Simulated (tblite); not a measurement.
**Frequency calculation of C3H3N2 (charge +1)**

The run: frequency calculation of C3H3N2, charge +1, multiplicity 3. Method and program: GFN2-xTB harmonic vibrations, gas phase (tblite 0.8.0).

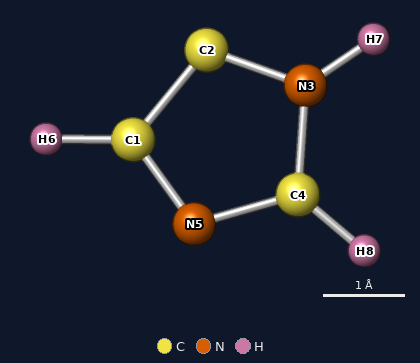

The structure as given in the input (ball-and-stick view, seen on its broad side; atoms are numbered from 1 in the order of the input). Bond lengths as drawn: C–C 1.44 Å, C–H 1.08 Å, C–N 1.31 to 1.36 Å and H–N 1.02 Å.

**The input**
```
{"job": {"kind": "ir", "xc": "GFN2-xTB", "basis": "xTB"}, "charge": 1, "multiplicity": 3}
C     -0.799725    -0.980165     0.042982
C     -0.807585     0.414958    -0.300359
N      0.410722     0.908467    -0.089403
C      1.202163    -0.159355     0.194293
N      0.447309    -1.255745     0.313131
H     -1.630453    -1.660656     0.120254
H      0.694022     1.872247    -0.255246
H      2.278257    -0.151012     0.283000
```

The first line tells a small driver script what to run in tblite; the rest is the geometry in Å.

Hardware: 1 CPU thread, shared host.

Launched with:
```bash
OMP_NUM_THREADS=1 python <driver script> task.json out
```

**Log**
```
mode    cm-1     km/mol
  1     465.3      9.52
  2     511.2     38.54
  3     742.7    127.62
  4     779.7     50.77
  5     786.9     14.46
  6     813.4      6.64
  7     841.3     34.59
  8     973.7     67.77
  9    1013.7     15.67
 10    1081.7     28.70
 11    1121.4      4.09
 12    1193.5      4.44
 13    1278.4     22.40
 14    1352.4     59.13
 15    1417.0     50.80
 16    3087.4    104.45
 17    3118.0    106.53
 18    3327.8    218.67
ZPE 142.987  H(298)-E 155.641  G(298)-E 71.381 kJ/mol  S 282.61 J/(mol K)
```

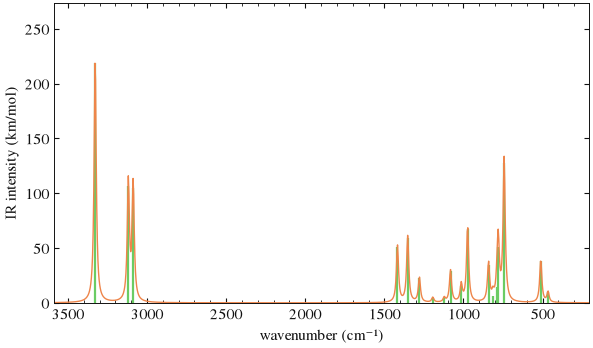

Harmonic infrared spectrum, unscaled: sticks (degenerate modes added up, dark ones marked on the axis) with a Lorentzian envelope of 16 cm⁻¹ full width, scaled to the tallest stick. 18 modes from 465 to 3328 cm⁻¹, none imaginary. The strongest line is at 3328 cm⁻¹ (219 km/mol).

**Results in brief**

| quantity | value |
| --- | --- |
| outcome | converged |
| total energy | −357.9671 eV |
| zero-point energy | 34.1750 kcal/mol |
| peak memory | 0.62 GiB |

Run time: the GFN2-xTB harmonic vibrations run behind this (8 atoms in its input) took 0.28 s (wall time) on one thread of Arm Neoverse N1. The machine was shared, so the time is rough.
